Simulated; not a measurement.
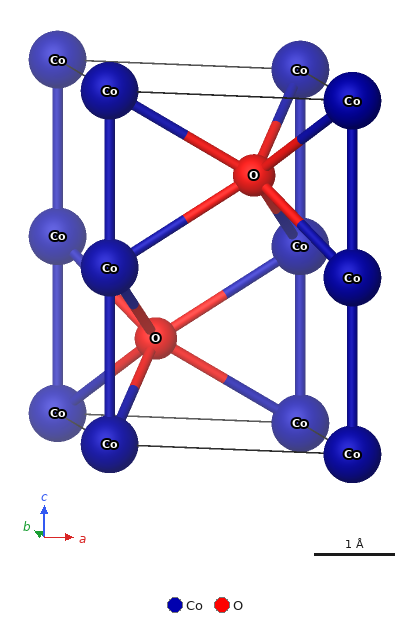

Fig. 1: The structure (ball-and-stick view of the cell of the calculation, seen slightly off an axis). An atom can appear more than once, as a periodic image. Near neighbours in the periodic cell (some may lie outside the picture): Co has 2 Co at 2.23 Å and 6 O at 2.16 Å; O has 6 Co at 2.16 Å.

# Single-point calculation, with input and output: CoO (part 1 of 2)

System: CoO (P6₃/mmc, 4 atoms in the cell).
Method: DFT PBE+U, scalar-relativistic, plane waves, PAW, Ueff = 2 eV on Co atom 1 d; Ueff = 2 eV on Co atom 2 d, spin-polarised.

The structure was built on a prototype by a generator; it need not be a known phase. It belongs to a series of runs on one base structure; here: from atoms, default search. Figures and captions count atoms from 1; the log counts them from 0 in places.

Log
```
Co: projections on atomic orbitals take those of the free atom [Ne] 3s2 3p6 3d7 4s2, of charge +0.00 (hamiltonian.pseudopotentials.projection_atoms); the dataset's partial waves leave at most 1.4e-6 of an orbital's norm unspanned inside its sphere
O: projections on atomic orbitals take those of the free atom [He] 2s2 2p4, of charge +0.00 (hamiltonian.pseudopotentials.projection_atoms); the dataset's partial waves leave at most 1.9e-8 of an orbital's norm unspanned inside its sphere
Engine: dft, aarch64-unknown-linux-gnu
Pseudopotentials: kind: paw
Pseudopotential: Co, paw, valence charge 17, recommended cutoff 420 eV (normal), Co.paw
Pseudopotential: O, paw, valence charge 6, recommended cutoff 420 eV (normal), O.paw
Functional definition: PBE
  parameter kappa = 0.804
  parameter beta = 0.06672455060314922
  exchange = pbe_x(kappa = kappa, mu = beta*pi^2/3)
  correlation = pbe_c(beta = beta)
Crystal: 4 atoms, lattice volume = 39.623 Å³
Basis set: ecut = 420 eV, 783 PW (Γ), exchange–correlation on 48×48×60 points (8 copies of the dense FFT grid, shifted against one another)
Bands: 32, of which v1, the nominal top of the filled ones, is band 23 counted from 1 (22 counted from 0)
Symmetry: 24 space group operations
Space group: P63/mmc (ITA 194), of the structure as read, at distance tolerance 3.4e-5 Å
Magnetic group: BNS 194.263 (UNI 1493), of the structure as read, at distance tolerance 3.4e-5 Å
k-points: 24 of 196
Non-local potential: Co, projectors of the file, l = 0: 3, l = 1: 2, l = 2: 3, l = 3: 1
Non-local potential: O, projectors of the file, l = 0: 2, l = 1: 2, l = 2: 1
PAW form: soft (Blöchl's): semilocal exchange-correlation on the pseudo side does not see the compensation charge
PAW one-centre angular grid: Co, 590 points (default); XC on 64 Gauss nodes
PAW one-centre angular grid: O, 110 points (default); XC on 64 Gauss nodes
Initial density: superposition of atomic densities (chi_scale 0.1, normalization cell, long waves kept (reshape's long-wave potential 0.00 eV rms))
Starting moments: Σ|m| = 6 μB on 2 of 4 sites
Initial wavefunctions: pseudopotential atomic-orbital guess
Functional: x = pbe(κ = 0.804, μ = 0.2195149727645171), c = pbe(β = 0.06672455060314922)
SCF iter   1: F=—  HF=-11387.615337 eV  |F-HF|=—  |Δ(HF+E_count)|=         —  Δρ=4.47e-1 (↑1.38e-1 ↓4.47e-1)  dr2=9.66e1  dr2_m=1.43e1  M=1.823 μB ∫|m|=1.839 μB  β_m=0.30  ethr=3.10e-3  ⟨swp⟩=5.4  Hψ=5696  notcnv=0
preconditioner: auto → Kerker (q_TF=auto, 2.797 Å⁻¹)  [metal: Δε(μ)=0.032 eV  Ē_g=13.009 eV  σ=0.050 eV  W_gap=0.32  n_scr=20 (ndim 8)  ℏωp=32.3 eV  f_vac=0.000  D(μ)=4.43/eV (n_scr^D=54)]
spin=Collinear: Kerker preconditioning applied to the charge; magnetization (m = ρ↑ − ρ↓) channel mixes plain (no charge-response kernel on spin).
SCF iter   2: F=—  HF=-11382.631145 eV  |F-HF|=—  |Δ(HF+E_count)|=    4.98e0  Δρ=1.65e-1 (↑8.17e-2 ↓1.65e-1)  dr2=9.05e0  dr2_m=2.16e0  M=6.000 μB ∫|m|=6.000 μB  β_m=1.00  ethr=3.10e-3  ⟨swp⟩=3.4  Hψ=3740  notcnv=0  defer=177
SCF iter   3: F=—  HF=-11381.075911 eV  |F-HF|=—  |Δ(HF+E_count)|=    1.56e0  Δρ=5.68e-2 (↑5.68e-2 ↓4.83e-2)  dr2=2.15e0  dr2_m=3.13e-2  M=6.000 μB ∫|m|=6.011 μB  β_m=0.30  ethr=3.10e-3  ⟨swp⟩=2.9  Hψ=3373  notcnv=0  defer=162
SCF iter   4: F=—  HF=-11381.871133 eV  |F-HF|=—  |Δ(HF+E_count)|=   7.95e-1  Δρ=1.22e-1 (↑4.73e-2 ↓1.22e-1)  dr2=5.11e0  dr2_m=1.66e0  M=4.464 μB ∫|m|=4.489 μB  β_m=0.30  ethr=3.10e-3  ⟨swp⟩=2.6  Hψ=3209  notcnv=0  defer=168
SCF iter   5: F=—  HF=-11381.635626 eV  |F-HF|=—  |Δ(HF+E_count)|=   2.36e-1  Δρ=1.37e-2 (↑5.50e-3 ↓1.37e-2)  dr2=6.03e-2  dr2_m=1.72e-2  M=5.438 μB ∫|m|=5.451 μB  β_m=1.00  ethr=3.10e-3  ⟨swp⟩=2.3  Hψ=2314  notcnv=0  defer=173
SCF iter   6: F=—  HF=-11381.798279 eV  |F-HF|=—  |Δ(HF+E_count)|=   1.63e-1  Δρ=2.75e-2 (↑1.23e-2 ↓2.75e-2)  dr2=1.94e-1  dr2_m=1.10e-1  M=5.807 μB ∫|m|=5.821 μB  β_m=1.00  ethr=1.31e-4  ⟨swp⟩=2.3  Hψ=2710  notcnv=0  defer=170
SCF iter   7: F=—  HF=-11381.799233 eV  |F-HF|=—  |Δ(HF+E_count)|=   9.54e-4  Δρ=6.36e-3 (↑6.36e-3 ↓3.86e-3)  dr2=4.85e-3  dr2_m=8.84e-3  M=5.694 μB ∫|m|=5.712 μB  β_m=0.30  ethr=1.31e-4  ⟨swp⟩=2.6  Hψ=2670  notcnv=0  defer=166
SCF iter   8: F=—  HF=-11381.859489 eV  |F-HF|=—  |Δ(HF+E_count)|=   6.03e-2  Δρ=4.39e-3 (↑4.11e-3 ↓4.39e-3)  dr2=9.07e-4  dr2_m=6.09e-3  M=5.675 μB ∫|m|=5.694 μB  β_m=0.30  ethr=1.05e-5  ⟨swp⟩=2.1  Hψ=2384  notcnv=0  defer=163
Mixer restart at iter 8: flushing history
spin-set hold released at iteration 8 (site moments contracting): the magnetisation degrees of freedom join the quasi-Newton model from the next iteration; the mixer history was flushed
SCF iter   9: F=—  HF=-11381.891045 eV  |F-HF|=—  |Δ(HF+E_count)|=   3.16e-2  Δρ=5.74e-3 (↑2.98e-3 ↓5.74e-3)  dr2=1.89e-3  dr2_m=6.50e-3  M=5.641 μB ∫|m|=5.661 μB  β_m=0.64  ethr=1.97e-6  ⟨swp⟩=2.0  Hψ=2487  notcnv=0  defer=163
SCF iter  10: F=—  HF=-11381.928116 eV  |F-HF|=—  |Δ(HF+E_count)|=   3.71e-2  Δρ=7.26e-3 (↑3.23e-3 ↓7.26e-3)  dr2=2.09e-2  dr2_m=5.07e-3  M=5.705 μB ∫|m|=5.726 μB  β_m=0.50  ethr=1.97e-6  ⟨swp⟩=2.1  Hψ=2759  notcnv=0  defer=163
SCF iter  11: F=—  HF=-11381.926590 eV  |F-HF|=—  |Δ(HF+E_count)|=   1.53e-3  Δρ=1.86e-3 (↑7.48e-4 ↓1.86e-3)  dr2=5.63e-4  dr2_m=4.05e-4  M=5.613 μB ∫|m|=5.635 μB  β_m=0.75  ethr=1.97e-6  ⟨swp⟩=2.1  Hψ=2689  notcnv=0  defer=163
SCF iter  12: F=—  HF=-11381.927020 eV  |F-HF|=—  |Δ(HF+E_count)|=   4.30e-4  Δρ=2.19e-3 (↑1.07e-3 ↓2.19e-3)  dr2=9.69e-4  dr2_m=7.50e-4  M=5.581 μB ∫|m|=5.604 μB  β_m=0.88  ethr=1.22e-6  ⟨swp⟩=2.5  Hψ=2419  notcnv=0  defer=163
SCF iter  13: F=—  HF=-11381.927071 eV  |F-HF|=—  |Δ(HF+E_count)|=   5.02e-5  Δρ=1.47e-3 (↑1.22e-3 ↓1.47e-3)  dr2=4.94e-4  dr2_m=5.32e-4  M=5.564 μB ∫|m|=5.586 μB  β_m=0.94  ethr=1.22e-6  ⟨swp⟩=2.3  Hψ=2122  notcnv=0  defer=163
SCF iter  14: F=—  HF=-11381.927220 eV  |F-HF|=—  |Δ(HF+E_count)|=   1.49e-4  Δρ=1.74e-3 (↑8.38e-4 ↓1.74e-3)  dr2=7.80e-4  dr2_m=4.46e-4  M=5.535 μB ∫|m|=5.557 μB  β_m=0.81  ethr=1.07e-6  ⟨swp⟩=1.5  Hψ=1694  notcnv=0  defer=162
SCF iter  15: F=—  HF=-11381.927243 eV  |F-HF|=—  |Δ(HF+E_count)|=   2.29e-5  Δρ=4.31e-4 (↑2.45e-4 ↓4.31e-4)  dr2=3.80e-5  dr2_m=3.30e-5  M=5.513 μB ∫|m|=5.534 μB  β_m=0.98  ethr=1.07e-6  ⟨swp⟩=2.0  Hψ=2052  notcnv=0  defer=162
SCF iter  16: F=—  HF=-11381.927324 eV  |F-HF|=—  |Δ(HF+E_count)|=   8.14e-5  Δρ=1.60e-4 (↑7.93e-5 ↓1.60e-4)  dr2=5.08e-6  dr2_m=2.61e-6  M=5.482 μB ∫|m|=5.502 μB  β_m=0.99  ethr=8.27e-8  ⟨swp⟩=2.6  Hψ=2774  notcnv=0  defer=162
SCF iter  17: F=—  HF=-11381.927372 eV  |F-HF|=—  |Δ(HF+E_count)|=   4.80e-5  Δρ=3.56e-4 (↑1.12e-4 ↓3.56e-4)  dr2=2.92e-5  dr2_m=1.48e-5  M=5.466 μB ∫|m|=5.486 μB  β_m=0.48  ethr=1.10e-8  ⟨swp⟩=2.2  Hψ=2618  notcnv=0  defer=160  recentre
SCF iter  18: F=—  HF=-11381.927375 eV  |F-HF|=—  |Δ(HF+E_count)|=   3.06e-6  Δρ=1.48e-4 (↑4.95e-5 ↓1.48e-4)  dr2=1.91e-6  dr2_m=2.61e-6  M=5.465 μB ∫|m|=5.485 μB  β_m=0.27  ethr=1.10e-8  ⟨swp⟩=2.0  Hψ=2076  notcnv=0  defer=160
SCF iter  19: F=—  HF=-11381.927418 eV  |F-HF|=—  |Δ(HF+E_count)|=   4.22e-5  Δρ=1.28e-4 (↑4.85e-5 ↓1.28e-4)  dr2=1.72e-6  dr2_m=1.62e-6  M=5.452 μB ∫|m|=5.472 μB  β_m=0.20  ethr=4.14e-9  ⟨swp⟩=3.0  Hψ=2890  notcnv=0  defer=160
SCF iter  20: F=—  HF=-11381.927520 eV  |F-HF|=—  |Δ(HF+E_count)|=   1.02e-4  Δρ=2.46e-4 (↑6.66e-5 ↓2.46e-4)  dr2=6.31e-6  dr2_m=6.28e-6  M=5.422 μB ∫|m|=5.441 μB  β_m=0.60  ethr=3.73e-9  ⟨swp⟩=3.3  Hψ=3215  notcnv=0  defer=160  recentre
SCF iter  21: F=—  HF=-11381.927611 eV  |F-HF|=—  |Δ(HF+E_count)|=   9.11e-5  Δρ=4.05e-4 (↑7.05e-5 ↓4.05e-4)  dr2=1.41e-5  dr2_m=1.74e-5  M=5.405 μB ∫|m|=5.424 μB  β_m=0.75  ethr=3.73e-9  ⟨swp⟩=3.0  Hψ=2936  notcnv=0  defer=160
SCF iter  22: F=—  HF=-11381.928069 eV  |F-HF|=—  |Δ(HF+E_count)|=   4.58e-4  Δρ=9.78e-4 (↑8.20e-5 ↓9.78e-4)  dr2=8.73e-5  dr2_m=9.30e-5  M=5.357 μB ∫|m|=5.375 μB  β_m=0.59  ethr=3.73e-9  ⟨swp⟩=3.6  Hψ=3616  notcnv=0  defer=160  recentre
SCF iter  23: F=—  HF=-11381.928028 eV  |F-HF|=—  |Δ(HF+E_count)|=   4.07e-5  Δρ=9.92e-4 (↑8.39e-5 ↓9.92e-4)  dr2=9.43e-5  dr2_m=9.30e-5  M=5.356 μB ∫|m|=5.373 μB  β_m=0.56  ethr=3.73e-9  ⟨swp⟩=2.6  Hψ=2509  notcnv=0  defer=160
SCF iter  24: F=—  HF=-11381.927626 eV  |F-HF|=—  |Δ(HF+E_count)|=   4.02e-4  Δρ=5.23e-4 (↑6.02e-5 ↓5.23e-4)  dr2=2.78e-5  dr2_m=2.55e-5  M=5.396 μB ∫|m|=5.415 μB  β_m=0.97  ethr=3.73e-9  ⟨swp⟩=3.5  Hψ=3542  notcnv=0  defer=160
SCF iter  25: F=—  HF=-11381.927451 eV  |F-HF|=—  |Δ(HF+E_count)|=   1.74e-4  Δρ=2.74e-4 (↑7.84e-5 ↓2.74e-4)  dr2=8.11e-6  dr2_m=7.99e-6  M=5.435 μB ∫|m|=5.454 μB  β_m=0.99  ethr=3.73e-9  ⟨swp⟩=3.4  Hψ=3448  notcnv=0  defer=160
SCF iter  26: F=—  HF=-11381.927415 eV  |F-HF|=—  |Δ(HF+E_count)|=   3.57e-5  Δρ=2.42e-4 (↑6.51e-5 ↓2.42e-4)  dr2=5.67e-6  dr2_m=6.06e-6  M=5.447 μB ∫|m|=5.467 μB  β_m=0.50  ethr=3.73e-9  ⟨swp⟩=3.0  Hψ=2820  notcnv=0  defer=160
SCF iter  27: F=—  HF=-11381.927494 eV  |F-HF|=—  |Δ(HF+E_count)|=   7.85e-5  Δρ=3.21e-4 (↑3.66e-5 ↓3.21e-4)  dr2=9.83e-6  dr2_m=9.30e-6  M=5.423 μB ∫|m|=5.442 μB  β_m=0.97  ethr=3.73e-9  ⟨swp⟩=3.1  Hψ=3126  notcnv=0  defer=160
SCF iter  28: F=—  HF=-11381.927647 eV  |F-HF|=—  |Δ(HF+E_count)|=   1.53e-4  Δρ=5.22e-4 (↑5.48e-5 ↓5.22e-4)  dr2=2.56e-5  dr2_m=2.50e-5  M=5.388 μB ∫|m|=5.406 μB  β_m=0.52  ethr=3.73e-9  ⟨swp⟩=3.3  Hψ=3270  notcnv=0  defer=160  recentre
SCF iter  29: F=—  HF=-11381.927418 eV  |F-HF|=—  |Δ(HF+E_count)|=   2.29e-4  Δρ=2.27e-4 (↑3.14e-5 ↓2.27e-4)  dr2=4.91e-6  dr2_m=4.65e-6  M=5.449 μB ∫|m|=5.469 μB  β_m=0.99  ethr=3.73e-9  ⟨swp⟩=3.5  Hψ=3692  notcnv=0  defer=160
SCF iter  30: F=—  HF=-11381.927324 eV  |F-HF|=—  |Δ(HF+E_count)|=   9.43e-5  Δρ=2.56e-4 (↑5.92e-5 ↓2.56e-4)  dr2=5.64e-6  dr2_m=7.64e-6  M=5.487 μB ∫|m|=5.508 μB  β_m=0.98  ethr=3.73e-9  ⟨swp⟩=3.3  Hψ=3439  notcnv=0  defer=160
SCF iter  31: F=—  HF=-11381.927286 eV  |F-HF|=—  |Δ(HF+E_count)|=   3.83e-5  Δρ=2.96e-4 (↑3.87e-5 ↓2.96e-4)  dr2=7.46e-6  dr2_m=9.07e-6  M=5.497 μB ∫|m|=5.517 μB  β_m=0.26  ethr=3.73e-9  ⟨swp⟩=2.7  Hψ=2693  notcnv=0  defer=160
SCF iter  32: F=—  HF=-11381.927334 eV  |F-HF|=—  |Δ(HF+E_count)|=   4.89e-5  Δρ=2.47e-4 (↑3.74e-5 ↓2.47e-4)  dr2=5.31e-6  dr2_m=6.39e-6  M=5.483 μB ∫|m|=5.503 μB  β_m=0.57  ethr=3.73e-9  ⟨swp⟩=3.0  Hψ=2881  notcnv=0  defer=160
SCF iter  33: F=—  HF=-11381.927381 eV  |F-HF|=—  |Δ(HF+E_count)|=   4.64e-5  Δρ=2.20e-4 (↑3.19e-5 ↓2.20e-4)  dr2=4.24e-6  dr2_m=4.93e-6  M=5.466 μB ∫|m|=5.486 μB  β_m=0.18  ethr=3.73e-9  ⟨swp⟩=3.0  Hψ=2965  notcnv=0  defer=160
SCF iter  34: F=—  HF=-11381.927414 eV  |F-HF|=—  |Δ(HF+E_count)|=   3.33e-5  Δρ=2.35e-4 (↑4.26e-5 ↓2.35e-4)  dr2=4.96e-6  dr2_m=5.92e-6  M=5.455 μB ∫|m|=5.475 μB  β_m=0.70  ethr=3.73e-9  ⟨swp⟩=2.8  Hψ=2815  notcnv=0  defer=160
SCF iter  35: F=—  HF=-11381.927521 eV  |F-HF|=—  |Δ(HF+E_count)|=   1.07e-4  Δρ=3.39e-4 (↑5.00e-5 ↓3.39e-4)  dr2=9.91e-6  dr2_m=1.22e-5  M=5.423 μB ∫|m|=5.442 μB  β_m=0.14  ethr=3.73e-9  ⟨swp⟩=3.3  Hψ=3270  notcnv=0  defer=160
SCF iter  36: F=—  HF=-11381.927665 eV  |F-HF|=—  |Δ(HF+E_count)|=   1.43e-4  Δρ=5.30e-4 (↑6.53e-5 ↓5.30e-4)  dr2=2.46e-5  dr2_m=2.84e-5  M=5.400 μB ∫|m|=5.418 μB  β_m=0.24  ethr=3.73e-9  ⟨swp⟩=3.1  Hψ=3185  notcnv=0  defer=160  recentre
SCF iter  37: F=—  HF=-11381.927417 eV  |F-HF|=—  |Δ(HF+E_count)|=   2.47e-4  Δρ=2.31e-4 (↑1.80e-5 ↓2.31e-4)  dr2=4.72e-6  dr2_m=5.20e-6  M=5.450 μB ∫|m|=5.470 μB  β_m=0.52  ethr=3.73e-9  ⟨swp⟩=3.7  Hψ=3690  notcnv=0  defer=160
SCF iter  38: F=—  HF=-11381.927284 eV  |F-HF|=—  |Δ(HF+E_count)|=   1.33e-4  Δρ=2.99e-4 (↑2.43e-5 ↓2.99e-4)  dr2=7.81e-6  dr2_m=8.88e-6  M=5.495 μB ∫|m|=5.516 μB  β_m=0.66  ethr=3.73e-9  ⟨swp⟩=3.4  Hψ=3563  notcnv=0  defer=160
SCF iter  39: F=—  HF=-11381.927426 eV  |F-HF|=—  |Δ(HF+E_count)|=   1.42e-4  Δρ=2.39e-4 (↑1.78e-5 ↓2.39e-4)  dr2=5.02e-6  dr2_m=5.61e-6  M=5.447 μB ∫|m|=5.467 μB  β_m=0.94  ethr=3.73e-9  ⟨swp⟩=3.5  Hψ=3597  notcnv=0  defer=160
SCF iter  40: F=—  HF=-11381.927584 eV  |F-HF|=—  |Δ(HF+E_count)|=   1.58e-4  Δρ=4.38e-4 (↑3.93e-5 ↓4.38e-4)  dr2=1.69e-5  dr2_m=1.93e-5  M=5.407 μB ∫|m|=5.426 μB  β_m=0.92  ethr=3.73e-9  ⟨swp⟩=3.3  Hψ=3526  notcnv=0  defer=160  recentre
SCF iter  41: F=—  HF=-11381.927610 eV  |F-HF|=—  |Δ(HF+E_count)|=   2.61e-5  Δρ=4.76e-4 (↑4.42e-5 ↓4.76e-4)  dr2=2.00e-5  dr2_m=2.28e-5  M=5.403 μB ∫|m|=5.422 μB  β_m=0.06  ethr=3.73e-9  ⟨swp⟩=2.3  Hψ=2503  notcnv=0  defer=160
SCF iter  42: F=—  HF=-11381.927567 eV  |F-HF|=—  |Δ(HF+E_count)|=   4.25e-5  Δρ=4.13e-4 (↑4.04e-5 ↓4.13e-4)  dr2=1.49e-5  dr2_m=1.73e-5  M=5.410 μB ∫|m|=5.429 μB  β_m=0.50  ethr=3.73e-9  ⟨swp⟩=2.4  Hψ=2629  notcnv=0  defer=160
SCF iter  43: F=—  HF=-11381.927348 eV  |F-HF|=—  |Δ(HF+E_count)|=   2.20e-4  Δρ=2.36e-4 (↑3.20e-5 ↓2.36e-4)  dr2=4.94e-6  dr2_m=5.85e-6  M=5.478 μB ∫|m|=5.498 μB  β_m=0.54  ethr=3.73e-9  ⟨swp⟩=4.1  Hψ=3888  notcnv=0  defer=160
SCF iter  44: F=—  HF=-11381.927376 eV  |F-HF|=—  |Δ(HF+E_count)|=   2.83e-5  Δρ=2.23e-4 (↑2.19e-5 ↓2.23e-4)  dr2=4.42e-6  dr2_m=5.02e-6  M=5.467 μB ∫|m|=5.487 μB  β_m=0.77  ethr=3.73e-9  ⟨swp⟩=2.5  Hψ=2792  notcnv=0  defer=160
SCF iter  45: F=—  HF=-11381.927238 eV  |F-HF|=—  |Δ(HF+E_count)|=   1.38e-4  Δρ=3.59e-4 (↑4.83e-5 ↓3.59e-4)  dr2=1.11e-5  dr2_m=1.37e-5  M=5.508 μB ∫|m|=5.529 μB  β_m=0.02  ethr=3.73e-9  ⟨swp⟩=3.4  Hψ=3486  notcnv=0  defer=160  recentre
SCF iter  46: F=—  HF=-11381.927371 eV  |F-HF|=—  |Δ(HF+E_count)|=   1.33e-4  Δρ=2.25e-4 (↑2.20e-5 ↓2.25e-4)  dr2=4.53e-6  dr2_m=5.08e-6  M=5.469 μB ∫|m|=5.489 μB  β_m=0.27  ethr=3.73e-9  ⟨swp⟩=3.4  Hψ=3523  notcnv=0  defer=160
SCF iter  47: F=—  HF=-11381.927234 eV  |F-HF|=—  |Δ(HF+E_count)|=   1.37e-4  Δρ=3.65e-4 (↑5.17e-5 ↓3.65e-4)  dr2=1.15e-5  dr2_m=1.43e-5  M=5.509 μB ∫|m|=5.530 μB  β_m=0.21  ethr=3.73e-9  ⟨swp⟩=3.4  Hψ=3538  notcnv=0  defer=160  recentre
SCF iter  48: F=—  HF=-11381.927279 eV  |F-HF|=—  |Δ(HF+E_count)|=   4.47e-5  Δρ=3.06e-4 (↑4.23e-5 ↓3.06e-4)  dr2=8.14e-6  dr2_m=9.95e-6  M=5.499 μB ∫|m|=5.519 μB  β_m=0.17  ethr=3.73e-9  ⟨swp⟩=2.8  Hψ=2749  notcnv=0  defer=160
SCF iter  49: F=—  HF=-11381.927345 eV  |F-HF|=—  |Δ(HF+E_count)|=   6.63e-5  Δρ=2.36e-4 (↑2.81e-5 ↓2.36e-4)  dr2=4.89e-6  dr2_m=5.73e-6  M=5.478 μB ∫|m|=5.498 μB  β_m=0.22  ethr=3.73e-9  ⟨swp⟩=3.0  Hψ=3036  notcnv=0  defer=160
```

Cost: the run behind this (4 atoms in its input) needed 21 s (wall time) on 2 threads of Arm Neoverse N1, with a peak memory of 0.39 GiB. The command was `dft run input.yaml --threads 2 --pin off --max-ram 3072MiB --backend cpu --events-out ev --progress --plain --runs-dir out`. The host was shared, and the program was a development build.
